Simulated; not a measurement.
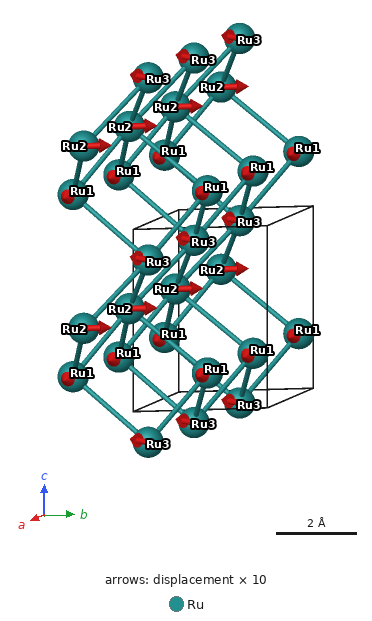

A relaxation of crystalline Ru (built on the trigonal selenium_152 type). The starting structure is drawn; red arrows show the displacements (the part carried along by the change of the cell is left out), magnified 10 times.

Style: ball-and-stick. Shown: the cell of the calculation, repeated 3 × 1 × 2 with one cell outlined, slightly off an axis.

Case: trigonal selenium type (P3_121, No. 152).

Computed with an electronic-structure code, DFT PBE, scalar-relativistic, plane waves, PAW.

The input:
```yaml
crystal:
  lattice:
    - [3.4388458147, 0.0, 0.0]
    - [-1.7194229073, 2.9781278352, 0.0]
    - [0.0, 0.0, 4.6458931321]
  atoms:
    - { symbol: Ru, position: [0.3130188823, 0.0, 0.3333333333] }
    - { symbol: Ru, position: [0.0, 0.3130188823, 0.6666666667] }
    - { symbol: Ru, position: [0.6869811177, 0.6869811177, 0.0] }
basis:
  ecutwfc: 420
kpoints:
  mp_grid: { grid: [15, 15, 10] }
hamiltonian:
  xc: pbe
scf:
  occupations: { method: gaussian, width: 0.1 }
output:
  forces: true
  stress: true
  eigenvalues: true
relax:
  adjacent_minimum: "off"
  f_tol: 0.01
  max_steps: 80
  cell: { stress_tol: 0.05 }
```

Describe the change and its energy.

Answer. The largest moves relative to the cell, 0.072 Å, are those of Ru1, Ru2 and Ru3. Ru2 goes along +b. The volume changes by −0.2 %, with a = b 3.439 → 3.552 Å (+3.3 %), c 4.646 → 4.346 Å (−6.4 %). Among the contacts that change: Ru1–Ru2 2.424 → 2.511 Å, Ru1–Ru2 (another image) 2.568 → 2.511 Å. Bond angles that change, for instance: Ru2–Ru1–Ru3 96.1° → 90.0°, Ru2–Ru1–Ru2 84.1° → 90.0°, Ru2–Ru1–Ru3 175.3° → 180.0°. The space group (tolerance 0.01 Å) goes from P3_121 (No. 152) to Pm-3m (No. 221). The energy falls by 10.3 meV per atom in 5 accepted moves (8 points after the start). The largest force component goes from 0.081 to under 0.0001 eV/Å. The pressure goes from 0.26 to 0.00 GPa. The line search rejected the trial step at point 3 of the run, counted from 0. At 2 points the geometry stayed and the basis and grid were re-selected for the new cell (energy shift of 0.1 meV per atom at most each time).

Cost: the PBE cell relaxation behind this (3 atoms in its input) took 4.5 min of wall time on one thread (processor not recorded). The program was a development build.
